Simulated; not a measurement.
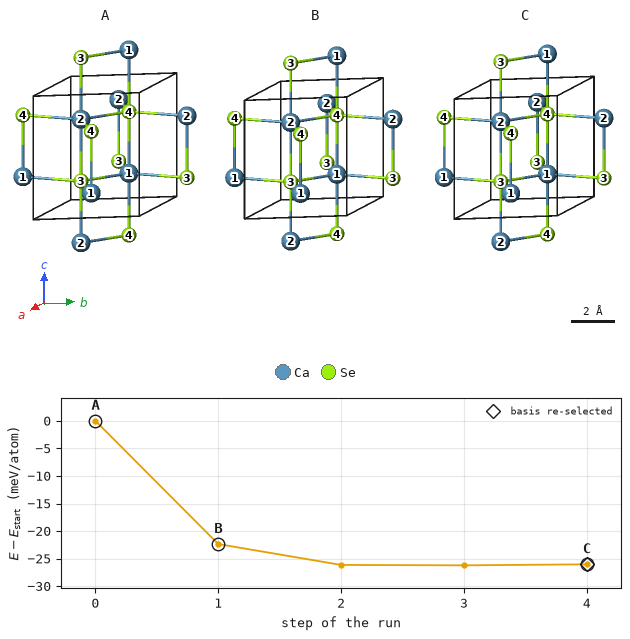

Frames of a relaxation of a crystal of CaSe (built on the h-MgO (five-fold) type), marked on the history of the run. A ball-and-stick model of the cell of the calculation, seen slightly off an axis.

All numbers below come from DFT, LDA, plane waves, PAW. Set-up: plane-wave cutoff 420 eV; k-point mesh 6 × 6 × 4; occupations fermi dirac; smearing width 0.02 eV; no spin polarisation; cell and atoms relaxed; force threshold 0.005 eV/Å.

Q: What happens along the run?

A: No atom moves by more than 0.005 Å relative to the cell. The drawn cell changes as follows: a = b 5.030 → 4.897 Å (−2.6 %), c 5.895 → 5.731 Å (−2.8 %); the volume changes by −7.8 %. Among the contacts that change: Ca1–Se4 2.947 → 2.866 Å, Ca1–Se3 2.904 → 2.827 Å. The space group stays P6_3/mmc (No. 194). The energy falls by 26.0 meV per atom in 3 accepted moves (4 points after the start). All forces vanish by symmetry, so only the cell relaxes. The pressure goes from −3.06 to −0.01 GPa. At 1 point the geometry stayed and the basis and grid were re-selected for the new cell (energy shift of 0.2 meV per atom at most each time). The run took 11 s on 2 threads of Arm Neoverse V1 (shared host), peak memory 0.4 GiB. Energy changes below include the shifts from bases selected anew. From step 0 to 1: volume −10.6 %, energy −22.4 meV per atom. From step 1 to 4: volume +3.1 %, energy −3.7 meV per atom.
